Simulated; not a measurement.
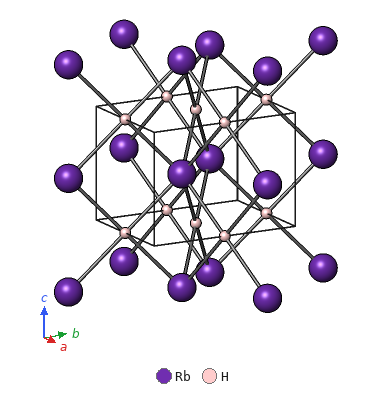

The crystal in a ball-and-stick representation, seen slightly off an axis. The edges of the conventional unit cell are marked. Atoms just outside the outline that bond to atoms inside are added. Cell: a = 7.16 Å, b = 7.16 Å, c = 4.01 Å, α = 90.00°, β = 90.00°, γ = 120.00°.

Origin of the cell: a random cell made by a generator, so it need not be a real form of the compound. Earlier steps of the study may have refined or changed the cell and positions. It was run through an electronic-structure code as a DFT input.

Q: Characterise what is shown.

A: The compound is Rb2H3. The symmetry is that of P6/mmm (No. 191), on a primitive hexagonal lattice. The cell has 5 atoms, namely 2 Rb, 3 H. The Rb atoms are each bonded to six H in a distorted trigonal prismatic arrangement at about 2.9 Å. Each H atom is coordinated by four Rb in a square planar arrangement at about 2.9 Å. The bonds build a three-dimensional framework.

The calculation used DFT PBE, scalar-relativistic, plane waves, PAW, with a kinetic-energy cutoff of 420 eV, a 6×6×10 mesh of k-points, Gaussian smearing of 0.1 eV, no spin polarisation.

Q: Classify it as metallic or gapped, with the value.

A: No gap: in this calculation bands cross the Fermi level.

Q: What are the atomic charges by Bader's partition?

A: Rb +0.77 e; H -0.52 e.

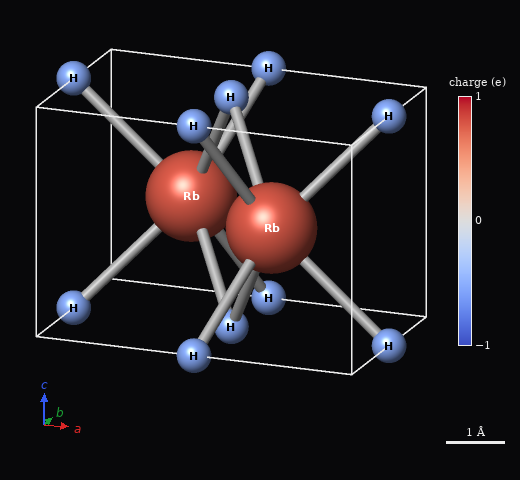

The atoms coloured by those charges. The run's cell of 5 atoms is drawn.

Q: Can this geometry be taken as optimised?

A: Yes. All forces vanish to within 0.01 eV/Å. The pressure is 0.0 GPa, close to zero.

Time and hardware: the PBE single point behind this (5 atoms in its input) took 45 s of wall time on one thread of Arm Neoverse V2, with a peak memory of 0.54 GiB. Launch command: `dft run input.yaml --threads 1 --pin off --max-ram 2048MiB --backend cpu --events-out ev --progress --plain --runs-dir out`. The host was shared, and the program was a development build.
